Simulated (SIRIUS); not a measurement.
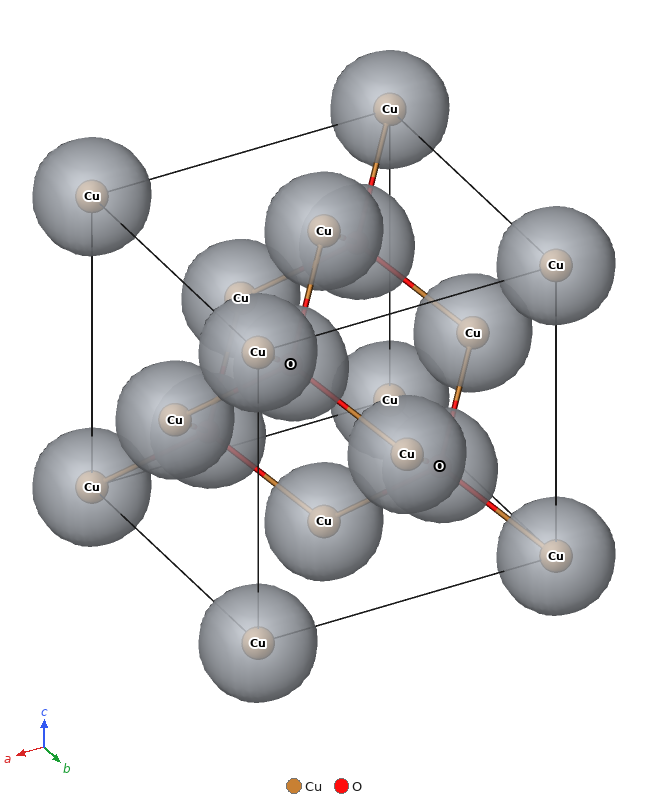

*CuO. Isosurface of the total electron density at 0.8 e/Å³ (grey), seen at an oblique angle. Sticks mark near contacts.*

Space group F-43m; a generated structure, not necessarily the stable one; built by placing these elements on a known structure type.

These are results of SIRIUS 7.12.0, Kohn-Sham DFT of a periodic cell, PBE, all-electron FP-LAPW, not measurements.

### What does this surface tell about the bonding?

At this value the density breaks into separate islands. It bridges none of the near contacts. It is pinched off along the sampled Cu–O (2.02 Å) contacts. On the grid the lowest density along these lines, outside the cores, is 0.54 e/Å³ (Cu–O, 2.02 Å).

The PBE band structure behind this (2 atoms in its input) needed 2.1 min of wall time on one thread of Arm Neoverse V2. The host was shared with other jobs.
